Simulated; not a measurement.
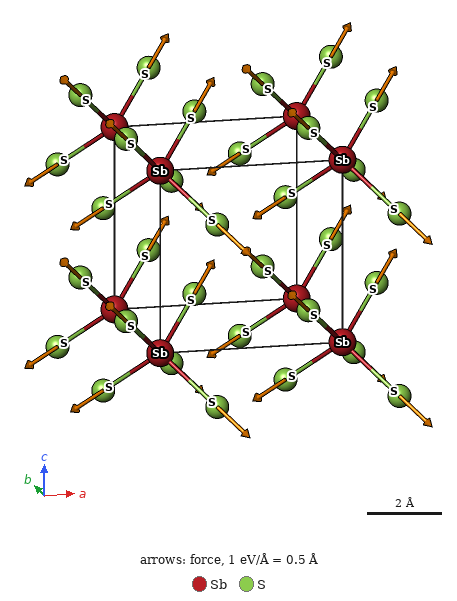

Starting geometry of a crystal of SbS₄ (a generated structure, set up in P-43m) (coarse preliminary run) with the computed forces as orange arrows. The picture is a ball-and-stick view of the cell of the calculation, seen slightly off an axis.

Theory: DFT PBE, scalar-relativistic, plane waves, PAW. Set-up: plane-wave cutoff 420 eV; k-point mesh 4 × 4 × 4; occupations gaussian; smearing width 0.1 eV; no spin polarisation; cell and atoms relaxed; force threshold 0.04 eV/Å; at most 70 steps.

Question: What follows when this structure is relaxed?

Answer: It isn't relaxed: the largest force vector, on S atoms, is 2.61 eV/Å. The atoms end up moving mostly along the starting forces (cosine between the two patterns 1.00). The largest moves relative to the cell, 0.34 Å, are those of S atoms. Sb stays in place. The volume changes by −16.8 %, with a = b = c 5.142 → 4.836 Å (−6.0 %). Among the contacts that change: S–S 3.636 → 2.871 Å, S–Sb 2.226 → 2.430 Å. The space group stays P-43m (No. 215). After 5 accepted moves (7 points after the start) the energy has fallen by 0.957 eV per cell of the calculation. Largest force component: 1.5 eV/Å at the start, 0.0034 eV/Å at the end. The pressure goes from 7.00 to −0.13 GPa. The line search rejected the trial step at point 5 of the run, counted from 0. The SCF was repeated once at an unchanged geometry on a basis and grid sized afresh for the cell, which shifted the energy by 2.0 meV per cell of the calculation at most.

Cost: the PBE cell relaxation behind this (5 atoms in its input) took 25 s (wall time) on one thread of Intel Xeon Platinum 8259CL (Skylake/Cascade Lake), with a peak memory of 0.42 GiB. The command was `dft run input.yaml --threads 1 --pin off --max-ram 2048MiB --backend cpu --events-out ev --progress --plain --runs-dir out`. The host was shared, so the time is rough. The program was a development build.
